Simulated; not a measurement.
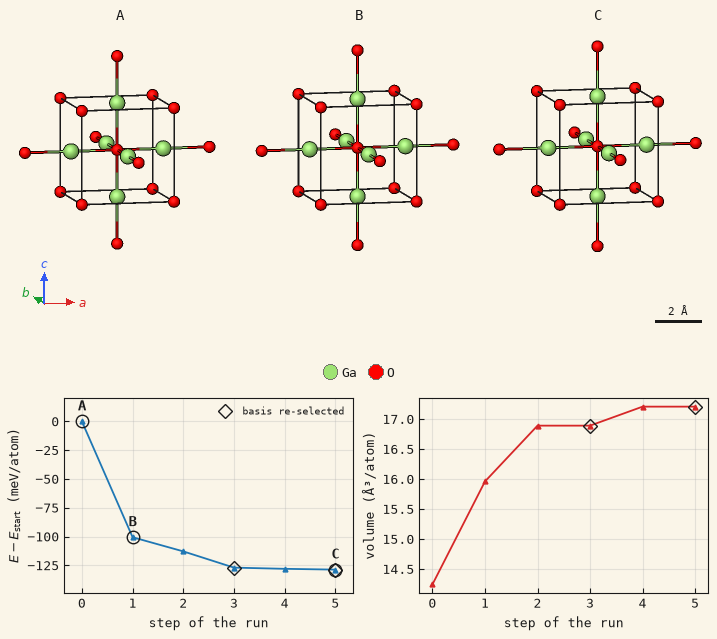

Frames of a relaxation of a crystal of Ga$_{3}$O$_{2}$ (a generated structure, set up in Pm-3m) (coarse preliminary run), marked on the history of the run. The picture is a ball-and-stick view of the cell of the calculation, seen slightly off an axis.

These are results of DFT PBE, scalar-relativistic, plane waves, PAW, not measurements.

Input
```yaml
crystal:
  lattice:
    - [4.14519823, 0.0, 0.0]
    - [0.0, 4.14519823, 0.0]
    - [0.0, 0.0, 4.14519823]
  atoms:
    - { symbol: Ga, position: [0.0, 0.5, 0.5] }
    - { symbol: Ga, position: [0.5, 0.0, 0.5] }
    - { symbol: Ga, position: [0.5, 0.5, 0.0] }
    - { symbol: O, position: [0.0, 0.0, 0.0] }
    - { symbol: O, position: [0.5, 0.5, 0.5] }
basis:
  ecutwfc: 420
kpoints:
  mp_grid: { grid: [4, 4, 4] }
hamiltonian:
  xc: pbe
scf:
  occupations: { method: gaussian, width: 0.1 }
  lower_state_search: "off"
output:
  forces: true
  stress: true
  eigenvalues: true
relax:
  adjacent_minimum: "off"
  f_tol: 0.04
  max_steps: 70
  cell: { stress_tol: 0.4 }
```

Launched with:
```bash
dft run input.yaml --threads 1 --pin off --max-ram 2560MiB --backend cpu --events-out ev --progress --plain --runs-dir out
```

Q: What happens along the run?

A: After 3 accepted moves (5 points after the start) the energy has fallen by 129 meV per atom. All forces vanish by symmetry, so only the cell relaxes. The pressure goes from 15.21 to 0.33 GPa. At 2 points the geometry stayed and the basis and grid were re-selected for the new cell (energy shift of 14.1 meV per atom at most each time). No atom moves by more than 0.005 Å relative to the cell. The volume changes by +20.8 %, with a = b = c 4.145 → 4.415 Å (+6.5 %). Among the contacts that change: Ga1–O5 2.073 → 2.207 Å. The space group stays Pm-3m (No. 221). The run took 11 s on 1 thread of Intel(R) Xeon(R) Platinum 8259CL CPU @ 2.50GHz (Skylake/Cascade Lake), with other jobs on the host, peak memory 0.39 GiB. Energy changes below include the shifts from bases selected anew. From step 0 to 1: volume +12.0 %, energy −101 meV per atom. From step 1 to 5: volume +7.8 %, energy −28.1 meV per atom.

```csv
step,"E − E(0), meV/atom","pressure, GPa","volume, Å³/atom",note
0,0.00,15.21,14.245,
1,-100.53,4.78,15.961,
2,-112.82,0.30,16.892,
3,-126.91,1.43,16.892,"same geometry, new basis"
4,-127.95,0.32,17.209,
5,-128.65,0.33,17.209,"same geometry, new basis"
```

Limits of the set-up: the k-point mesh may be coarse for a cell with partly filled bands.
